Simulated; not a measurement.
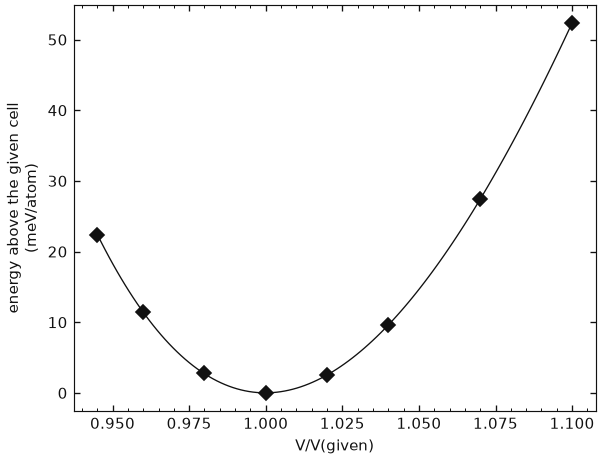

Plotted: energy above the given cell against V/V(given) for SnO₂, space group P4_2/mnm (No. 136) (cell built by us, not taken from a database).

Cell as given: a = 4.828 Å, b = 4.828 Å, c = 3.238 Å, α = 90.00°, β = 90.00°, γ = 90.00°; 6 atoms.

How it was computed, with an electronic-structure code: plane-wave density functional theory, PAW datasets, Gaussian smearing 0.05 eV: equation of state, the given cell scaled in volume with shape and atoms relaxed at each volume (as far as symmetry leaves them free); third-order Birch-Murnaghan fit. Level: PBE, no spin polarisation.

PAW set soft_2; wave cutoff 420 eV; k mesh 6×6×10.

V(given) is 12.58 Å³/atom.

> What equilibrium volume and bulk modulus follow from the curve?

A third-order Birch–Murnaghan fit gives V0 = 12.58 Å³/atom, B0 = 166 GPa and B′ = 6.0.

Time and hardware: 8 of the runs behind this (inputs of 6 atoms) took 7.2 to 20 s of wall time each (median 10 s), on 4 threads of Arm Neoverse V2. The hosts were shared, and the program was a development build.
